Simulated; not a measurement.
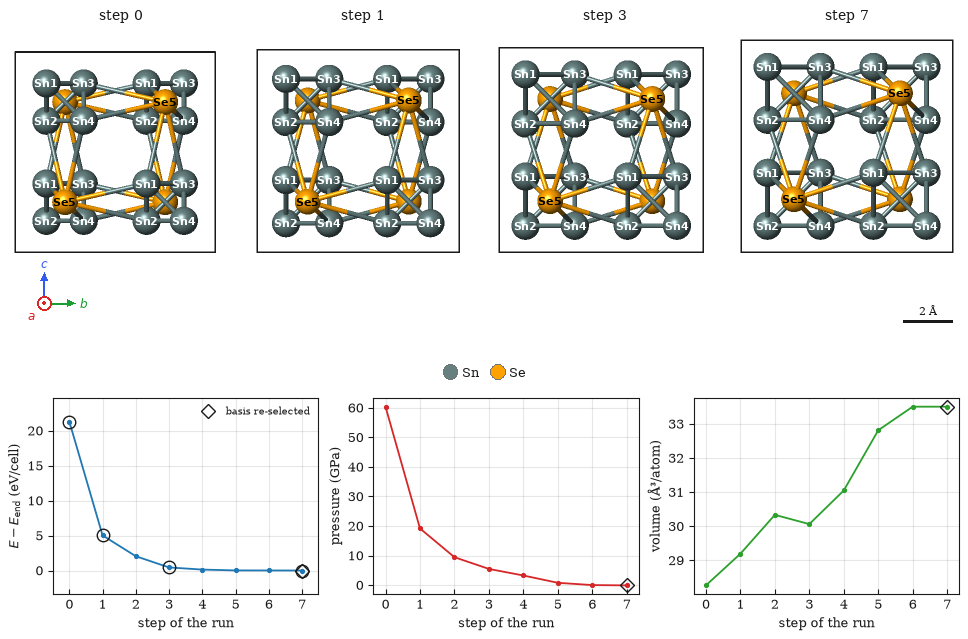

Frames of a relaxation of solid Sn4Se (a generated structure, set up in F-43m) (coarse preliminary run), marked on the history of the run. Style: ball-and-stick. Shown: the conventional cell (4 times the calculation's cell), along the a axis. Lengths and directions refer to the drawn axes.

Computed with an electronic-structure code, DFT PBE, scalar-relativistic, plane waves, PAW.

The input:
```yaml
crystal:
  lattice:
    - [0.0, 4.13428365, 4.13428365]
    - [4.13428365, 0.0, 4.13428365]
    - [4.13428365, 4.13428365, 0.0]
  atoms:
    - { symbol: Sn, position: [0.84303023, 0.84303023, 0.84303023] }
    - { symbol: Sn, position: [0.84303023, 0.84303023, 0.4709093] }
    - { symbol: Sn, position: [0.84303023, 0.4709093, 0.84303023] }
    - { symbol: Sn, position: [0.4709093, 0.84303023, 0.84303023] }
    - { symbol: Se, position: [0.25, 0.25, 0.25] }
basis:
  ecutwfc: 420
kpoints:
  mp_grid: { grid: [4, 4, 4] }
hamiltonian:
  xc: pbe
scf:
  occupations: { method: gaussian, width: 0.1 }
  lower_state_search: "off"
output:
  forces: true
  stress: true
  eigenvalues: true
relax:
  adjacent_minimum: "off"
  f_tol: 0.04
  max_steps: 70
  cell: { stress_tol: 0.4 }
```

Launched with:
```bash
dft run input.yaml --threads 1 --pin off --max-ram 2560MiB --backend cpu --events-out ev --progress --plain --runs-dir out
```

> Describe the path.

The largest moves relative to the cell, 0.48 Å, are those of Sn1, Sn2, Sn3 and Sn4. Sn1 goes along [1 −1 1]. Se stays in place. The drawn cell changes as follows: a = b = c 8.269 → 8.751 Å (+5.8 %); the volume changes by +18.5 %. Some distances before and after: Sn1–Sn2 2.176 → 3.091 Å, Sn1–Se5 3.537 → 3.628 Å. The space group stays F-43m (No. 216). After 6 accepted moves (7 points after the start) the energy has fallen by 21.298 eV per cell of the calculation. The largest force component goes from 19 to 0.0021 eV/Å. Pressure: 60.35 GPa at the start and −0.11 GPa at the end. The SCF was repeated once at an unchanged geometry on a basis and grid sized afresh for the cell, which shifted the energy by 4.6 meV per cell of the calculation at most. Energy changes below include the shifts from bases selected anew. From step 0 to 1: Sn atoms move most (0.20 Å), volume +3.3 %, energy −16.281 eV per cell of the calculation. From step 1 to 3: Sn atoms move most (0.20 Å), volume +3.0 %, energy −4.580 eV per cell of the calculation. From step 3 to 7: Sn atoms move most (0.07 Å), volume +11.4 %, energy −0.438 eV per cell of the calculation.

Cost: the PBE cell relaxation behind this (5 atoms in its input) took 33 s of wall time on one thread of Intel Xeon Platinum 8375C (Ice Lake), with a peak memory of 0.48 GiB. The host was shared with other jobs. The program was a development build.
